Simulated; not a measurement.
# A series of single points on CeO$_{2}$

System: CeO$_{2}$ (Fm-3m, 3 atoms in the cell).
Method: DFT PBE, scalar-relativistic, plane waves, PAW, no spin polarisation.

The 9 runs differ only in the geometry, by an even scaling of the cell at fixed fractional positions.

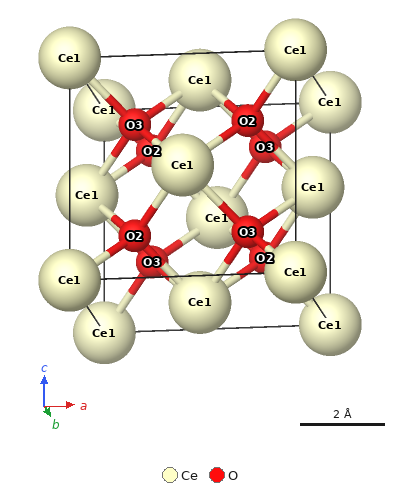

Figure 1. The structure of run 5 (ball-and-stick view of the cell 4 times as large as that of the calculation, set on its symmetry axes, seen at an oblique angle; atoms are numbered from 1 in the order of the input).

## Input of run 5
```yaml
crystal:
  lattice:
    - [0.0, 2.7321286902, 2.7321286902]
    - [2.7321286902, 0.0, 2.7321286902]
    - [2.7321286902, 2.7321286902, 0.0]
  atoms:
    - { symbol: Ce, position: [0.0, 0.0, 0.0] }
    - { symbol: O, position: [0.25, 0.25, 0.25] }
    - { symbol: O, position: [0.75, 0.75, 0.75] }
basis:
  ecutwfc: 420
  ecutrho_ratio: 4
kpoints:
  mp_grid: { grid: [12, 12, 12] }
hamiltonian:
  xc: pbe
scf:
  occupations: { method: gaussian, width: 0.05 }
output:
  forces: true
  stress: true
  eigenvalues: true
```

Command:
```bash
dft run input.yaml --threads 2 --pin off --max-ram 2662MiB --backend cpu --events-out ev --progress --plain --runs-dir out
```

Run 2 differs from it as follows:
```diff
-    - [0.0, 2.7321286902, 2.7321286902]
-    - [2.7321286902, 0.0, 2.7321286902]
-    - [2.7321286902, 2.7321286902, 0.0]
+    - [0.0, 2.6952035058, 2.6952035058]
+    - [2.6952035058, 0.0, 2.6952035058]
+    - [2.6952035058, 2.6952035058, 0.0]
```

## Results, with one run withheld

| run | volume per atom (Å³) | free energy per atom, from the lowest run given (meV) | pressure (GPa) | gap on the mesh (eV) |
| --- | --- | --- | --- | --- |
| 1 | 12.848 | 24.74 | 11.16 | 2.07 |
| 2 | 13.052 | ? | ? | ? |
| 3 | 13.324 | 3.04 | 3.68 | 1.96 |
| 4 | 13.325 | 3.03 | 3.66 | 1.96 |
| 5 | 13.596 | 0.00 | 0.00 | 1.90 |
| 6 | 13.650 | 0.10 | −0.69 | 1.89 |
| 7 | 13.868 | 2.84 | −3.29 | 1.84 |
| 8 | 14.548 | 31.94 | −10.11 | 1.70 |
| 9 | 14.956 | 61.95 | −13.38 | 1.63 |

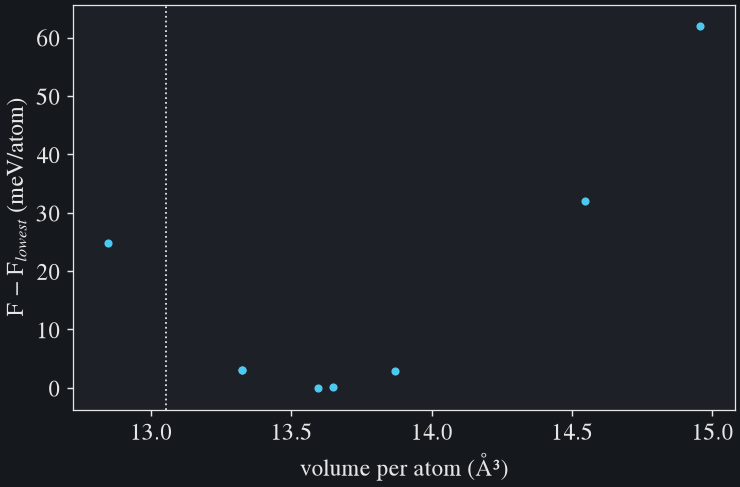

Figure 2. Free energy per atom of the runs given; the dotted line marks run 2.

What should run 2 give?

A cubic polynomial in V^(−2/3) (the Birch–Murnaghan form), fitted to the 8 runs given, misses them by at most 0.01 meV per atom. With x = V^(−2/3) − 0.17432 Å⁻², it reads F = 0.80188 − 1319.9 x + 5.3556e+05 x² + 7.8359e+05 x³ (meV per atom). At run 2 it gives 12.70 meV per atom, and the run itself gives 12.73. The slope of the fit gives a pressure −dF/dV of 7.78 GPa there, and the run prints 7.78 GPa. The fit has its minimum at 13.596 Å³ per atom, where V d²F/dV² gives 174 GPa: the bulk modulus at this level, since symmetry fixes the shape and the positions. The gap on the mesh goes, without turning, from 2.07 eV in run 1 to 1.63 eV in run 9; run 2 has 2.02 eV. These are gaps of this functional on this mesh, which can miss the band edges; they aren't the measured gap.

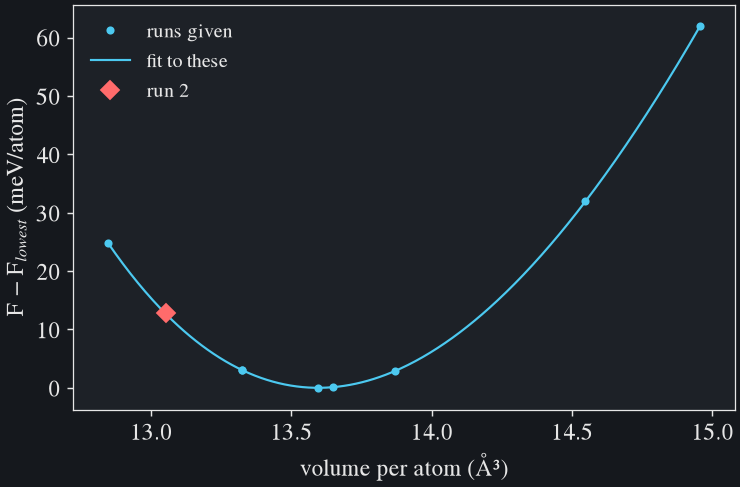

Figure 3. The fit and the withheld run.

## Output, shortened to warnings, some set-up lines, iterations and results (run 2)
```
Basis set: ecut = 420 eV, 749 PW (Γ), exchange–correlation on 54×54×54 points (8 copies of the dense FFT grid, shifted against one another)
Symmetry: 48 space group operations
k-points: 72 of 1728
Initial density: superposition of atomic densities (neutral atoms: chi_scale 0, normalization atom), corrected by the library's trained network
[...]
SCF iter   1: F=—  HF=-7715.784779 eV  |F-HF|=—  |Δ(HF+E_count)|=         —  Δρ=4.36e-3  dr2=4.33e-3  ethr=1.77e-3  ⟨swp⟩=6.0  Hψ=7951  notcnv=0
SCF iter   2: F=—  HF=-7715.788854 eV  |F-HF|=—  |Δ(HF+E_count)|=   4.07e-3  Δρ=6.86e-3  dr2=1.99e-2  ethr=1.80e-5  ⟨swp⟩=2.2  Hψ=3332  notcnv=0  defer=101
SCF iter   3: F=—  HF=-7715.789685 eV  |F-HF|=—  |Δ(HF+E_count)|=   8.32e-4  Δρ=6.86e-3  dr2=2.04e-2  ethr=1.80e-5  ⟨swp⟩=2.2  Hψ=2759  notcnv=0  defer=101
SCF iter   4: F=—  HF=-7715.787817 eV  |F-HF|=—  |Δ(HF+E_count)|=   1.87e-3  Δρ=1.80e-3  dr2=1.27e-3  ethr=1.80e-5  ⟨swp⟩=2.0  Hψ=2301  notcnv=0  defer=101
SCF iter   5: F=—  HF=-7715.787977 eV  |F-HF|=—  |Δ(HF+E_count)|=   1.60e-4  Δρ=1.28e-4  dr2=4.83e-6  ethr=5.28e-6  ⟨swp⟩=1.8  Hψ=1526  notcnv=0  defer=101
SCF iter   6: F=—  HF=-7715.787932 eV  |F-HF|=—  |Δ(HF+E_count)|=   4.53e-5  Δρ=5.45e-5  dr2=8.50e-7  ethr=2.01e-8  ⟨swp⟩=2.1  Hψ=2143  notcnv=0  defer=101
SCF iter   7: F=-7715.787932 eV  HF=-7715.787932 eV  |F-HF|=1.66e-8  |Δ(HF+E_count)|=   3.41e-7  Δρ=4.29e-6  dr2=5.91e-9  ethr=4.17e-10  ⟨swp⟩=7.8  Hψ=7307  notcnv=0
SCF 1 converged in 7 iterations: F = -7715.787932 eV  dr2 = 5.91e-9
SCF converged after 7 iterations
Free energy (F): -7715.787932 eV
Harris-Foulkes:  -7715.787932 eV  (|F-HF|=1.66e-8)
Internal energy: -7715.787932 eV  (E = F + TS)
E sigma→0 (E₀):  -7715.787932 eV
Fermi energy:    12.406952 eV
--- Per-component energies (eV) ---
  E_band       = 35.515723
  E_kinetic    = 741.412614
  E_local      = -911.810601  (includes V_loc(G=0)·N_el)
  E_nonlocal   = 31.422460
  E_hartree    = 325.629695
  E_xc         = -380.494074
  E_vxc        = -448.444204  (∫ρ·V_xc dr)
  E_paw        = -5785.913453  (= ΣΔE_a)
  E_vpaw       = -28.328513  (= ΣTr[D̂ρ^β])
  E_aug_tail   = 0.004846  (compensation charges beyond the density's cutoff)
  E_ewald      = -1736.039419
  E_smearing   = -0.000000  (= −TS)
  E_closure    = -0.000000  (closes the sum)
  Σ components = -7715.787932   (vs F -7715.787932, Δ=0.00e0)
--- Forces (eV/Å), atoms counted from 1 ---
  atom   1  Ce    -0.00000000     0.00000000     0.00000000
  atom   2  O      0.00000000    -0.00000000    -0.00000000
  atom   3  O      0.00000000    -0.00000000    -0.00000000
  max |Σ_I F_I| component: 5.55e-17 eV/Å
--- Stress (GPa, compression-positive) ---
        7.777187       0.000000       0.000000
        0.000000       7.777187       0.000000
        0.000000       0.000000       7.777187
  P = ⅓ Tr σ = 7.7772 GPa (77.772 kbar)
```

Cost: 9 timed runs behind this (PBE single point; inputs of 3 atoms) took 3.5 to 4.2 s of wall time each (median 3.7 s), on 2 threads of Arm Neoverse N1. The hosts were shared, so the times are rough. The program was a development build.
